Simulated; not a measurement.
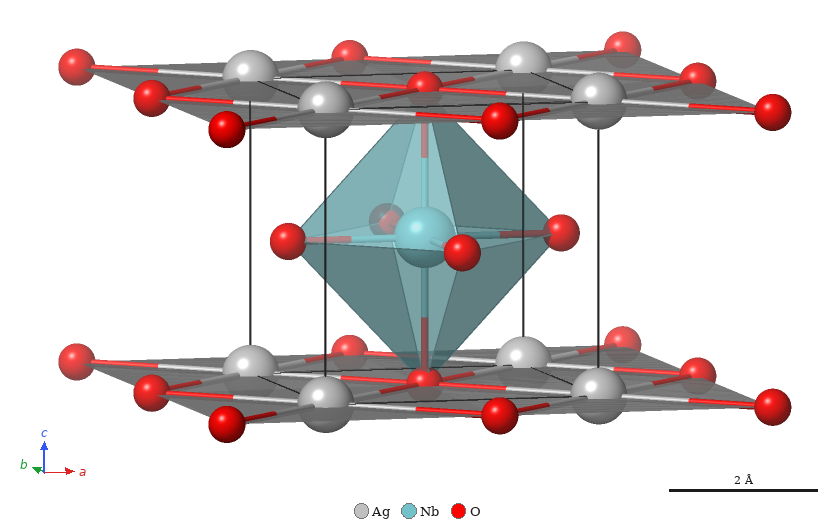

Polyhedral representation of a periodic structure, projected slightly off an axis. The lines enclose the conventional unit cell; boundary atoms appear with their images. Some neighbours outside the box are added.

NbAgO$_{3}$, space group P4/mmm (No. 123), a = 3.843 Å, b = 3.843 Å, c = 4.028 Å, α = 90.00°, β = 90.00°, γ = 90.00°. Origin of the cell: a structure type filled with these elements by a generator (whether the compound takes this form wasn't checked). The cell was then strained or its atoms displaced on purpose. The program was used for an electronic-structure calculation on it.

This one geometry was computed with an electronic-structure code (DFT, plane waves, PAW) at three levels of theory: r2SCAN, PBE and HSE06. It was relaxed with r2SCAN and then strained.

Q: Which level gives the highest pressure at this volume, and what does that say about its equilibrium volume?

A: Highest: PBE (15.9 GPa), which points to the largest equilibrium volume. Lowest, with the smallest volume: HSE06 (9.2 GPa). Levels within 0.5 GPa of each other can't be told apart.

Q: How does the band gap change with the level of theory?

A: PBE: a gap of 1.41 eV, indirect, though the smallest direct gap is only 4 meV larger; r2SCAN: a gap of 1.75 eV, indirect, though the smallest direct gap is only 4 meV larger; HSE06: a gap of 2.74 eV, indirect.

Q: Collect the results in a table.

A:
| level | cutoff (eV) | k-mesh of the run's cell | gap (eV) | pressure (GPa) |
| --- | --- | --- | --- | --- |
| r2SCAN | 500 | 6×6×6 | 1.75 | 11.2 |
| PBE | 420 | 6×6×6 | 1.41 | 15.9 |
| HSE06 | 420 | 4×4×4 | 2.74 | 9.2 |

Gaps are taken on the k-mesh, the band path or extra points of each run.

Wall times with 5 atoms in the input: PBE single point, 0.95 s; r2SCAN single point, 1.9 s; HSE06 single point, 16 s. They ran on 2 threads (processor not recorded). Launch command: `dft run input.yaml --threads 2 --pin off --max-ram 2211MiB --backend cpu --events-out ev --progress --plain --runs-dir out`. This isn't a like-for-like benchmark. The program was a development build.
